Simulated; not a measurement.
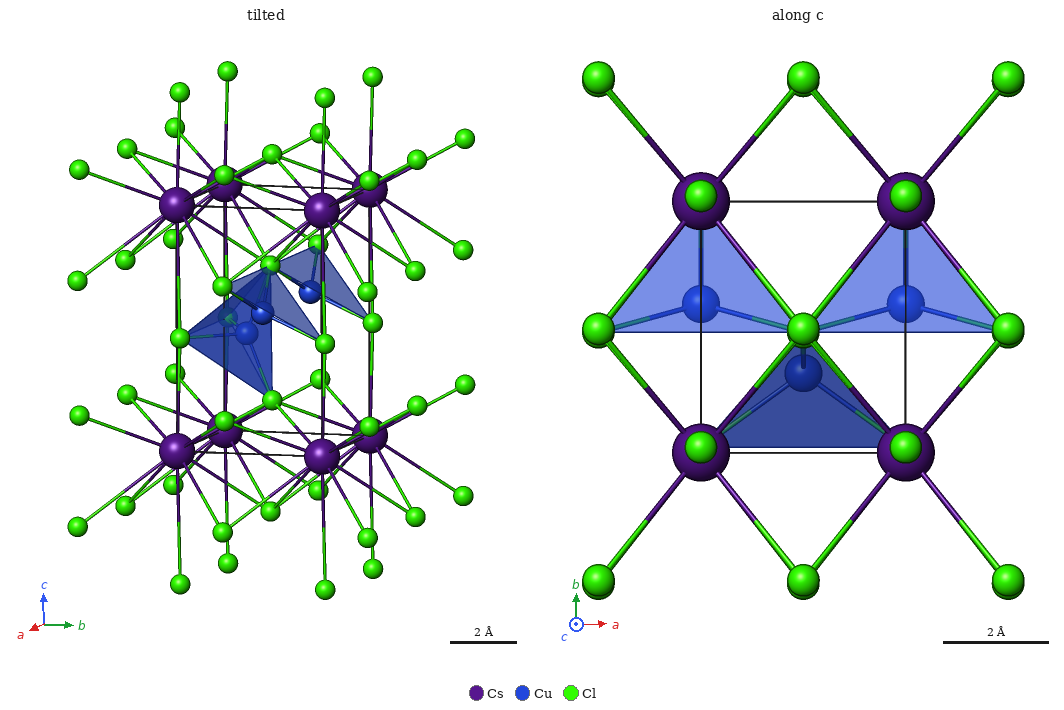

Structure drawing (polyhedral), viewed slightly off an axis and along the c axis. The lines enclose the unit cell; boundary atoms appear with their images. A few atoms beyond the faces are included.

CsCu₂Cl₃, a = 3.92 Å, b = 4.81 Å, c = 7.68 Å, α = 88.19°, β = 89.88°, γ = 89.99°.

Calculation details: DFT, PBEsol, plane waves, PAW; a kinetic-energy cutoff of 420 eV, k-points about 0.31 Å⁻¹ apart, Fermi-Dirac smearing of 0.05 eV, no spin polarisation.

Predict the gap.

A semiconductor at this level, with a gap of 1.40 eV, indirect; the smallest direct gap is 1.46 eV.

Provenance: a structure type filled with these elements by a generator (whether the compound takes this form wasn't checked). It is drawn as it came out of a relaxation with DFT, PBEsol, plane waves, PAW.

Cost: the PBEsol relaxation behind this (6 atoms in its input) took 10 min on 2 threads of Arm Neoverse V1, with a peak memory of 0.62 GiB. The host was shared with other jobs. The program was a development build.
